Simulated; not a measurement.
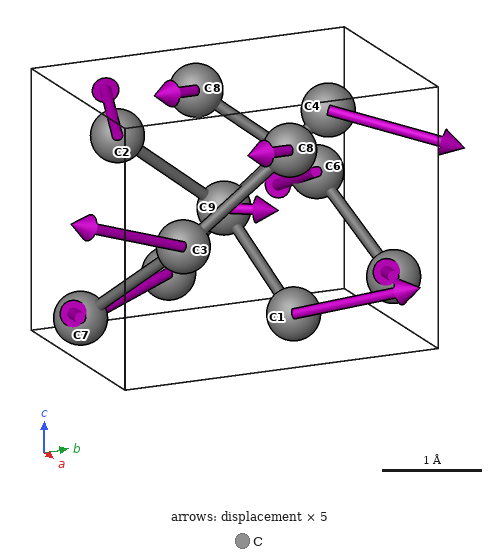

This is a relaxation of solid C (a generated structure, set up in P3_221) (coarse preliminary run). The starting structure is drawn; purple arrows show the displacements (the part carried along by the change of the cell is left out), magnified 5 times.

Style: ball-and-stick. Shown: the cell of the calculation, slightly off an axis.

Method: DFT PBE, scalar-relativistic, plane waves, PAW.

Input
```yaml
crystal:
  lattice:
    - [4.33136269, 0.0, 0.0]
    - [-2.16568135, 3.75107012, 0.0]
    - [0.0, 0.0, 2.68864859]
  atoms:
    - { symbol: C, position: [0.76647828, 0.60847389, 0.14123673] }
    - { symbol: C, position: [0.39152611, 0.15800439, 0.8079034] }
    - { symbol: C, position: [0.84199561, 0.23352172, 0.47457007] }
    - { symbol: C, position: [0.60847389, 0.76647828, 0.85876327] }
    - { symbol: C, position: [0.15800439, 0.39152611, 0.1920966] }
    - { symbol: C, position: [0.23352172, 0.84199561, 0.52542993] }
    - { symbol: C, position: [0.52612677, 0.0, 0.16666667] }
    - { symbol: C, position: [0.0, 0.52612677, 0.83333333] }
    - { symbol: C, position: [0.47387323, 0.47387323, 0.5] }
basis:
  ecutwfc: 420
kpoints:
  mp_grid: { grid: [6, 6, 6] }
hamiltonian:
  xc: pbe
scf:
  occupations: { method: gaussian, width: 0.1 }
  lower_state_search: "off"
output:
  forces: true
  stress: true
  eigenvalues: true
relax:
  adjacent_minimum: "off"
  f_tol: 0.04
  max_steps: 70
  cell: { stress_tol: 0.4 }
```

Run as
```bash
dft run input.yaml --threads 1 --pin off --max-ram 2560MiB --backend cpu --events-out ev --progress --plain --runs-dir out
```

Q: What did the optimiser do to the structure, and how much energy did it gain?

A: After 5 accepted moves (7 points after the start) the energy has fallen by 945 meV per atom. Largest force component: 6.8 eV/Å at the start, 0.0012 eV/Å at the end. The pressure goes from 117.16 to 0.09 GPa. The SCF was repeated twice at an unchanged geometry on a basis and grid sized afresh for the cell, which shifted the energy by 6.9 meV per atom at most. The largest moves relative to the cell, 0.29 Å, are those of C1, C2, C3, C4, C5 and C6. C1 goes roughly along [2 2 1]. The volume changes by +13.0 %, with a = b 4.331 → 4.512 Å (+4.2 %), c 2.689 → 2.800 Å (+4.1 %). Some distances before and after: C1–C6 2.034 → 1.602 Å, C1–C2 2.020 → 2.442 Å, C1–C4 1.408 → 1.603 Å, C1–C9 1.462 → 1.602 Å. Bond angles that change, for instance: C2–C9–C5 108.8° → 90.5°, C8–C1–C9 146.3° → 132.0°, C1–C9–C2 119.8° → 132.0°. The space group (tolerance 0.01 Å) goes from P3_221 (No. 154) to P6_222 (No. 180).

The PBE cell relaxation behind this (9 atoms in its input) needed 25 s (wall time) on one thread of Intel Xeon Platinum 8488C (Sapphire Rapids), with a peak memory of 0.41 GiB. The host was shared, so the time is rough. The program was a development build.
